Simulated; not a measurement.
```cif
data_structure
_symmetry_space_group_name_H-M 'P 1'
_symmetry_Int_Tables_number 1
_cell_length_a 5.0301
_cell_length_b 5.0301
_cell_length_c 5.0301
_cell_angle_alpha 90.000
_cell_angle_beta 90.000
_cell_angle_gamma 90.000
_cell_volume 127.27
loop_
_atom_site_label
_atom_site_type_symbol
_atom_site_fract_x
_atom_site_fract_y
_atom_site_fract_z
_atom_site_occupancy
Cu1 Cu 0.75000 0.25000 0.25000 1
Cu2 Cu 0.25000 0.75000 0.25000 1
Cu3 Cu 0.25000 0.25000 0.75000 1
Cu4 Cu 0.75000 0.75000 0.75000 1
Cu5 Cu 0.50000 0.00000 0.00000 1
Cu6 Cu 0.00000 0.50000 0.00000 1
Cu7 Cu 0.00000 0.00000 0.50000 1
Cu8 Cu 0.50000 0.50000 0.50000 1
```

Space group Fd-3m; set up as Cu, diamond; a generated structure, not necessarily the stable one; changed on purpose from its base cell (volume × 0.88); computed pressure about 12 GPa in this cell; computed without spin polarisation.

Computed with DFT, r2SCAN, plane waves (500 eV) with PAW, scalar-relativistic.

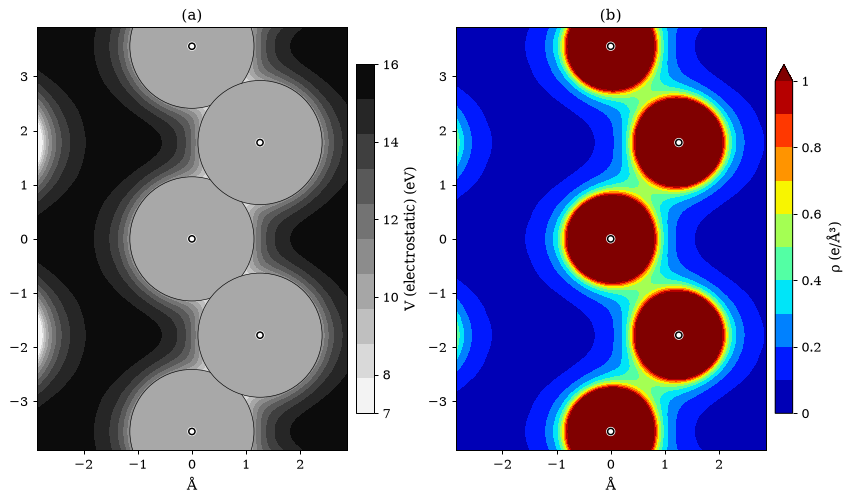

Cu. (a) electrostatic potential energy of an electron; (b) valence pseudo-density on the (011) plane of the conventional cell. Circles mark the nuclei in the plane (Cu). Grey discs cover the atomic cores in the potential map.

Core electrons are frozen (PAW), and the valence fields are smoothed inside the atomic spheres.

> What do the fields say about this system?

The plane passes through Cu nuclei. Cu–Cu (2.18 Å): ρ is about 0.52 e/Å³ halfway. Between the atoms the lowest density in this plane is 0.04 e/Å³. Outside the cores the potential energy rises away from the atoms and is highest about 2.2 Å from the nearest atoms; its zero is arbitrary.

> Does the calculation make it a metal, or give it a gap?

It has no gap at the Fermi level at this level of theory.

Timing: the r2SCAN equation of state behind this (2 atoms in its input) took 15 s of wall time on one thread of Intel Xeon Platinum 8259CL (Skylake/Cascade Lake). The command was `dft run input.yaml --threads 1 --pin off --max-ram 3584MiB --backend cpu --events-out ev --progress --plain --runs-dir out`. The host was shared, and the program was a development build.
